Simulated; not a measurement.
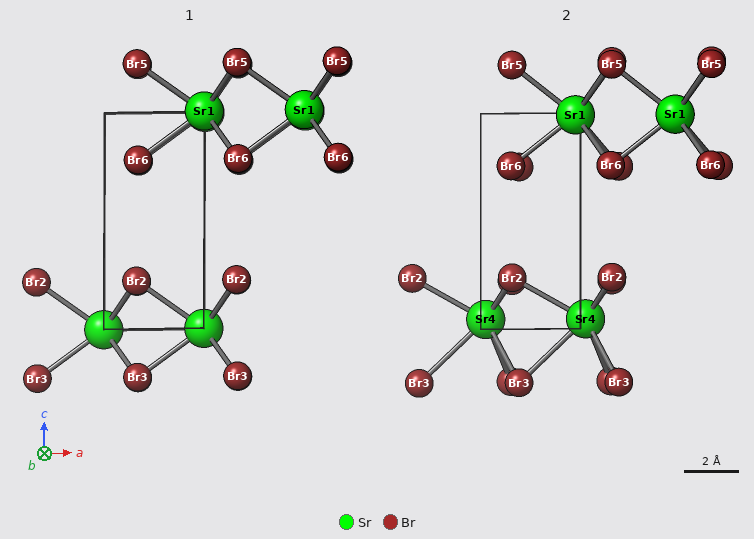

Two geometries of solid SrBr₂ (built on the MoS2-187 type type), drawn at one scale. One is the start of a relaxation, the other its converged end. A ball-and-stick model of the cell of the calculation, repeated 2 × 1 × 1 with one cell outlined, seen along the b axis.

Theory: DFT, PBEsol, plane waves, PAW. (plane-wave cutoff 420 eV; k-point mesh 6 × 6 × 2; occupations fermi dirac; smearing width 0.05 eV; no spin polarisation; cell and atoms relaxed; force threshold 0.01 eV/Å; at most 120 steps)

Question: Which of the two is the end point?

Answer: Structure 1 is the relaxed one. Case: shaken. After 6 accepted moves (7 points after the start) the energy has fallen by 0.978 eV per cell of the calculation. Largest force component: 2.7 eV/Å at the start, 0.0021 eV/Å at the end. Pressure: 0.34 GPa at the start and 0.00 GPa at the end. The SCF was repeated once at an unchanged geometry on a basis and grid sized afresh for the cell, which shifted the energy by 0.2 meV per cell of the calculation at most. Sr4 moves most relative to the cell: 0.43 Å roughly along [−1 0 −1]. By element the largest moves are Sr 0.43 Å, Br 0.28 Å. Cell: a 4.273 → 4.286 Å (+0.3 %), b 8.479 → 8.573 Å (+1.1 %), c 7.989 → 8.025 Å (+0.5 %), α 89.8° → 90.5°, β 89.8° → 89.0°, γ 120.1° → 120.0°. Volume +2.0 %. Near-neighbour distances that change, for instance: Br2–Sr4 2.592 → 3.052 Å, Br3–Sr4 3.420 → 3.052 Å, Sr4–Br6 3.346 → 3.051 Å, Sr4–Br5 2.763 → 3.051 Å. Bond angles that change, for instance: Br3–Sr4–Br6 72.0° → 89.3°, Sr1–Br3–Sr4 77.3° → 89.3°, Br2–Sr4–Br6 120.8° → 132.2°. The space group (tolerance 0.01 Å) goes from P1 (No. 1) to C2 (No. 5).

Limits of the set-up: layers or molecules are held without a dispersion correction, so any spacing between them is unreliable.

The PBEsol relaxation behind this (6 atoms in its input) took 69 s on 2 threads of Arm Neoverse V2, with a peak memory of 0.55 GiB. The command was `dft run input.yaml --threads 2 --pin off --max-ram 2211MiB --backend cpu --events-out ev --progress --plain --runs-dir out`. The host was shared with other jobs. The program was a development build.
